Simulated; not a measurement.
## Band-structure calculation, with input and output: TiO2 (part 2 of 2)

The same run, continued: TiO2 (I4₁/amd, 6 atoms in the cell); DFT, PBE, plane waves, PAW, no spin polarisation; cutoff 420 eV, 10×10×10 k-mesh, Fermi–Dirac smearing of 0.02 eV. The structure was built on a prototype by a generator. The geometry comes from this level: r2SCAN (a point of a series of strains). It belongs to a series of runs on one base structure; here: hydrostatic strain -4.0%.

Geometry of the input (Å; fractional positions):
```
-1.8133  1.8133  4.6000
1.8133  -1.8133  4.6000
1.8133  1.8133  -4.6000
Ti 0.7500  0.2500  0.5000
Ti 0.0000  0.0000  0.0000
O  0.5385  0.0385  0.5000
O  0.7885  0.7885  0.0000
O  0.2115  0.2115  0.0000
O  0.9615  0.4615  0.5000
```

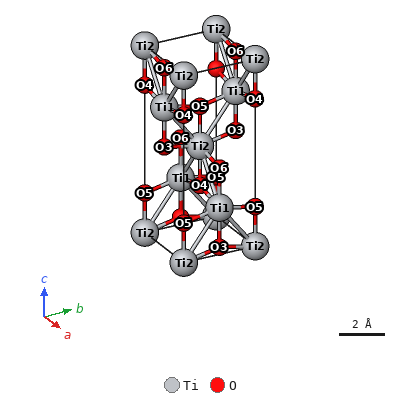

Figure 1. The structure as given in the input (ball-and-stick view of the cell 2 times as large as that of the calculation, set on its symmetry axes, seen at an oblique angle; atoms are numbered from 1 in the order of the input).

**File bands.tsv, continued**
```
6.295349	-57.051249	-57.051249	-33.737201	-33.737201	-33.543087	-33.543087	-33.246656	-33.246656	-17.611678	-17.611678	-17.211762	-17.211762	-6.327173	-6.327173	-5.770701	-5.770701	-5.248995	-5.248995	-4.326578	-4.326578	-3.462117	-3.462117	-1.224785	-1.224785	2.688185	2.688185	3.200623	3.200623	4.403536
7.365491	-57.088862	-57.029090	-33.642511	-33.480331	-33.480331	-33.321321	-33.321321	-33.289880	-19.018768	-18.282643	-18.130064	-17.879833	-5.303117	-5.283413	-4.999717	-4.999717	-3.503829	-3.503829	-2.773174	-2.530645	-2.420916	-2.420916	-1.408575	-1.408575	1.296133	1.823154	3.164333	3.164333	3.420787
8.536941	-57.059240	-57.042716	-33.761468	-33.726017	-33.555019	-33.540226	-33.266228	-33.221490	-17.691214	-17.489397	-17.187409	-17.139724	-6.270826	-6.193667	-6.115728	-5.707833	-5.501398	-5.268910	-4.356340	-4.013215	-4.006945	-3.261026	-1.291913	-1.134537	2.613946	2.822131	3.150370	3.320759	4.434076
```

**File rho_z.tsv**
```
# z_ang	rho[e/angstrom^3]
# format = dft-planar-average/11
# lattice	-1.813342858	1.813342858	4.600046877
# lattice	1.813342858	-1.813342858	4.600046877
# lattice	1.813342858	1.813342858	-4.600046877
# sites	6
# site	22	0.000000000	1.813342858	2.300023438
# site	22	0.000000000	0.000000000	0.000000000
# site	8	0.000000000	1.813342858	0.353770790
# site	8	0.000000000	0.000000000	7.253841105
# site	8	0.000000000	0.000000000	1.946252648
# site	8	-0.000000000	1.813342858	4.246276087
0.000000	1.077481e0
0.146294	1.061845e0
0.292588	1.016025e0
0.438882	9.435891e-1
0.585175	8.512485e-1
0.731469	7.491948e-1
0.877763	6.503032e-1
1.024057	5.680135e-1
1.170351	5.137110e-1
1.316645	4.947718e-1
1.462939	5.137110e-1
1.609233	5.680135e-1
1.755526	6.503032e-1
1.901820	7.491948e-1
2.048114	8.512485e-1
2.194408	9.435891e-1
2.340702	1.016025e0
2.486996	1.061845e0
2.633290	1.077481e0
2.779583	1.061845e0
2.925877	1.016025e0
3.072171	9.435891e-1
3.218465	8.512485e-1
3.364759	7.491948e-1
3.511053	6.503032e-1
3.657347	5.680135e-1
3.803640	5.137110e-1
3.949934	4.947718e-1
4.096228	5.137110e-1
4.242522	5.680135e-1
4.388816	6.503032e-1
4.535110	7.491948e-1
4.681404	8.512485e-1
4.827698	9.435891e-1
4.973991	1.016025e0
5.120285	1.061845e0
```

**File v_z.tsv**
```
# z_ang	v_es[eV]	v_tot[eV]
# format = dft-planar-average/11
# xc	pbe
# density_cutoff_ev	1680
# datasets	Ti=:simpson_from_first_knot:soft	O=:simpson_from_first_knot:soft
# lattice	-1.813342858	1.813342858	4.600046877
# lattice	1.813342858	-1.813342858	4.600046877
# lattice	1.813342858	1.813342858	-4.600046877
# sites	6
# site	22	0.000000000	1.813342858	2.300023438
# site	22	0.000000000	0.000000000	0.000000000
# site	8	0.000000000	1.813342858	0.353770790
# site	8	0.000000000	0.000000000	7.253841105
# site	8	0.000000000	0.000000000	1.946252648
# site	8	-0.000000000	1.813342858	4.246276087
0.000000	3.486364e0	-7.820241e0
0.146294	3.576804e0	-7.719244e0
0.292588	3.841701e0	-7.420987e0
0.438882	4.257703e0	-6.947016e0
0.585175	4.776506e0	-6.348929e0
0.731469	5.337716e0	-5.696006e0
0.877763	5.915939e0	-5.024818e0
1.024057	6.506159e0	-4.352383e0
1.170351	6.986542e0	-3.814034e0
1.316645	7.173051e0	-3.606404e0
1.462939	6.986542e0	-3.814034e0
1.609233	6.506159e0	-4.352383e0
1.755526	5.915939e0	-5.024818e0
1.901820	5.337716e0	-5.696006e0
2.048114	4.776506e0	-6.348929e0
2.194408	4.257703e0	-6.947016e0
2.340702	3.841701e0	-7.420987e0
2.486996	3.576804e0	-7.719244e0
2.633290	3.486364e0	-7.820241e0
2.779583	3.576804e0	-7.719244e0
2.925877	3.841701e0	-7.420987e0
3.072171	4.257703e0	-6.947016e0
3.218465	4.776506e0	-6.348929e0
3.364759	5.337716e0	-5.696006e0
3.511053	5.915939e0	-5.024818e0
3.657347	6.506159e0	-4.352383e0
3.803640	6.986542e0	-3.814034e0
3.949934	7.173051e0	-3.606404e0
4.096228	6.986542e0	-3.814034e0
4.242522	6.506159e0	-4.352383e0
4.388816	5.915939e0	-5.024818e0
4.535110	5.337716e0	-5.696006e0
4.681404	4.776506e0	-6.348929e0
4.827698	4.257703e0	-6.947016e0
4.973991	3.841701e0	-7.420987e0
5.120285	3.576804e0	-7.719244e0
```

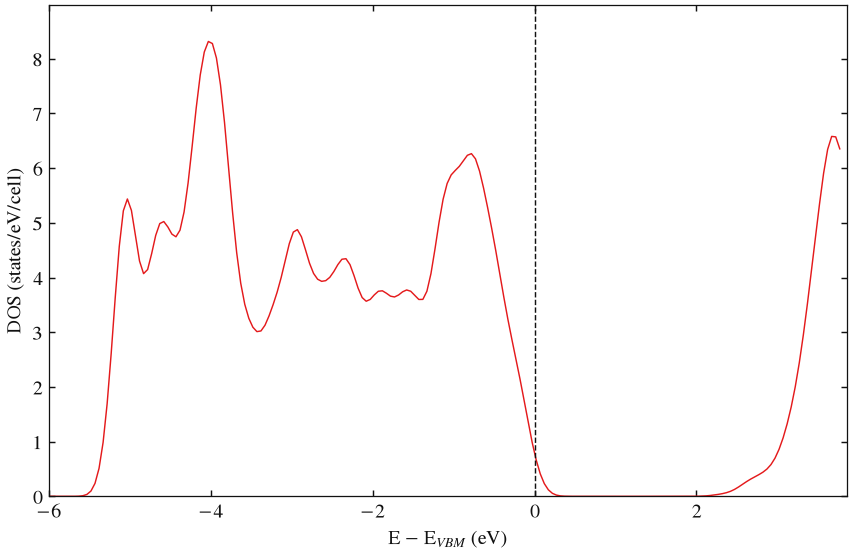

Figure 2. Density of states (the curve is built from the levels of the k mesh with Gaussians 0.3 eV wide, which also blur the band edges), with energies from the valence-band top. There is a gap of 2.29 eV on the k-point mesh. Small ripples come from the finite k-point mesh.

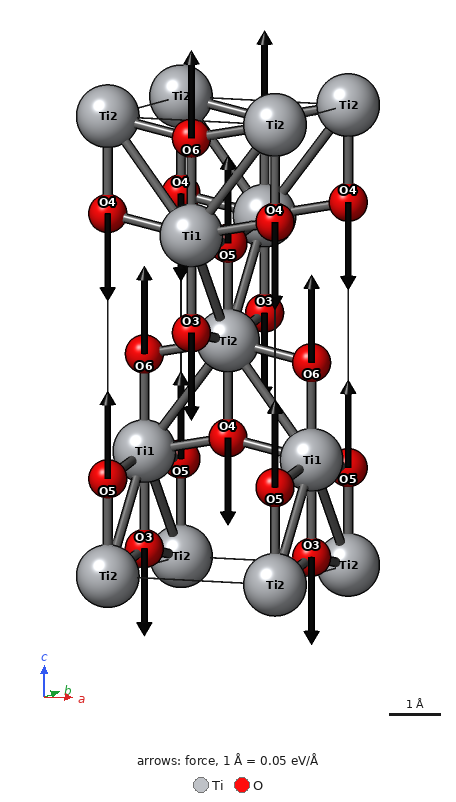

Figure 3. Forces on the atoms as black arrows (ball-and-stick view of the cell 2 times as large as that of the calculation, set on its symmetry axes, seen slightly off an axis; atoms are numbered from 1 in the order of the input). The largest act on all 4 O atoms (0.09 eV/Å). The geometry is not a stationary point of this energy.

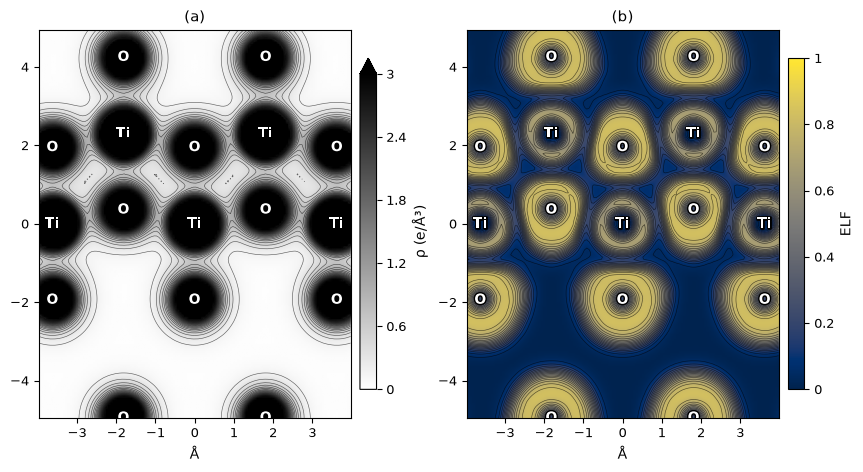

Figure 4. (a) valence pseudo-density; (b) ELF on the (010) plane of the conventional cell. Ti–O (1.85 Å): ρ at the midpoint is about 0.92 e/Å³; the ELF is about 0.25 at the midpoint. Ti–Ti (2.93 Å): ρ at the midpoint is about 0.3 e/Å³; the ELF is about 0.10 at the midpoint. Ti–O (1.95 Å): ρ at the midpoint is about 0.71 e/Å³; the ELF is about 0.20 at the midpoint. Away from the nuclei the density in this plane falls to 0.02 e/Å³ at its lowest. The strong features right at Ti lie inside the PAW spheres (semicore, d or f shells) and say nothing about bonding. In a PAW calculation such maps are meaningful between the atoms, not at the nuclei.

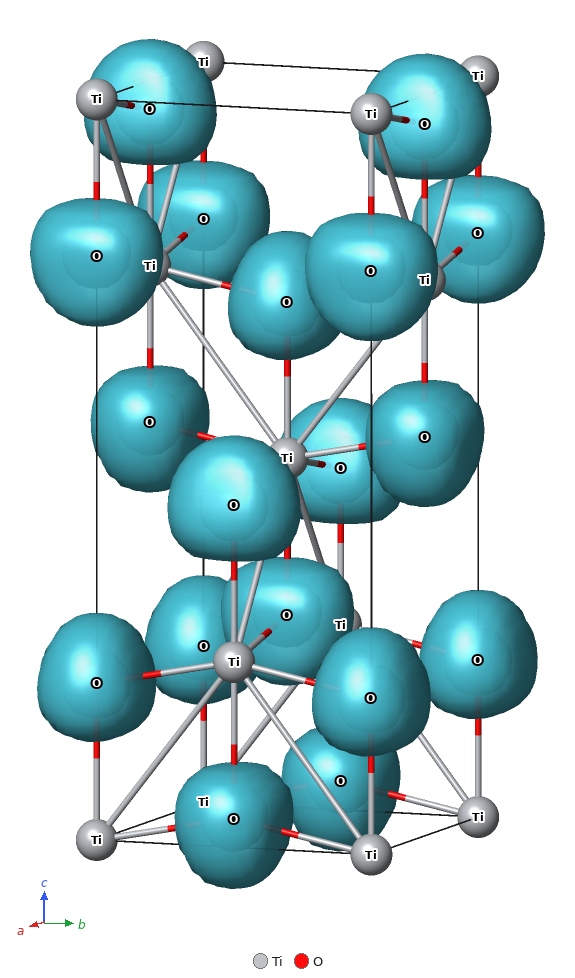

Figure 5. Isosurface of the ELF at 0.75 (cyan), seen slightly off an axis. Core shells and regions of very low density are left out. Sticks mark near contacts. The outline is the cell set on symmetry axes. Along the contacts the grid gives the following. Ti–O (1.85 Å): the ELF is about 0.25 at the midpoint. Ti–Ti (2.93 Å): the ELF is about 0.10 at the midpoint.

**Summary**

| quantity | value |
| --- | --- |
| outcome | converged |
| space group (tolerance 0.01 Å) | I4₁/amd (141) |
| electrons treated | 48 |
| free energy | −7276.5356 eV |
| Fermi energy | 10.221 eV |
| gap on the k-point mesh | 2.29 eV |
| pressure | 37.61 GPa |
| largest force (length of the vector) | 0.088 eV/Å |
| wall time | 4.5 s (CPU time 8.7 s) |
| peak memory | 0.65 GiB |

**Notes**

The cell is under a pressure of 38 GPa at this level, so it is not at its volume of zero pressure.

Hardware: 2 threads of AMD EPYC 7R13 (Zen 3). The host was shared with other jobs. The program was a development build.
